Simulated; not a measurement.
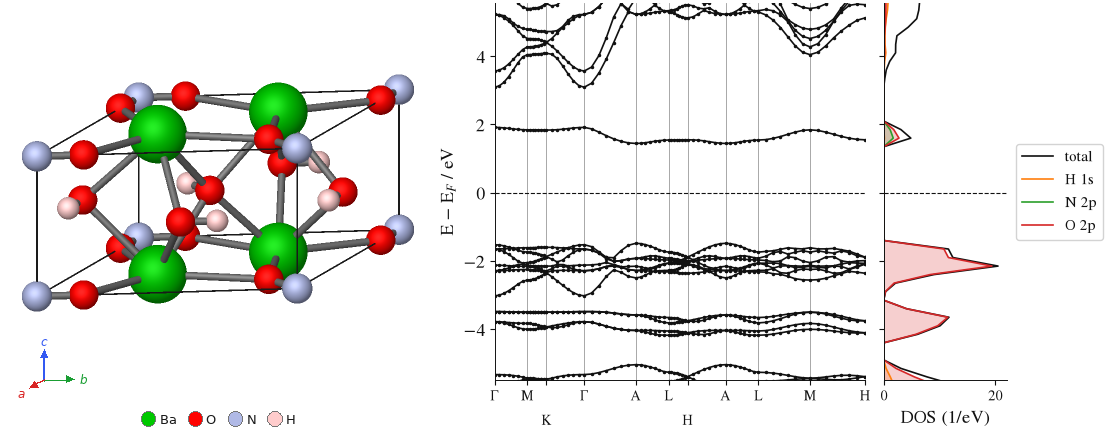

Band structure and density of states of Ba2H3NO6, space group P-62m, 12 atoms in the cell, a database entry, rescaled, beside the structure. Computed with an electronic-structure code: DFT with PBE, PAW plane waves, no spin polarisation, 6×6×8 k mesh, 420 eV cutoff. Energies are counted from the Fermi level. The path runs straight from each named point to the next. The partial curves are projected on Löwdin-orthogonalised atomic shells; they sum to less than the total at higher energies, where shells without a projector contribute.

The material is gapped. The gap along this path is 2.93 eV and direct: both edges lie at A. The top valence level at A is a single band, not degenerate (spin aside). The top valence band spans 0.4 eV and the lowest conduction band 0.5 eV. The direct gaps are 3.46 eV at M, 2.93 eV at A and 3.44 eV at Γ.

The atoms aren't at rest in this cell (largest force 0.6 eV/Å), so the relaxed material can differ.

Run time: the run behind this (12 atoms in its input) took 3.6 min of wall time on one thread of Intel Xeon 6975P-C (Granite Rapids), with a peak memory of 0.64 GiB. The host was shared with other jobs. The program was a development build.
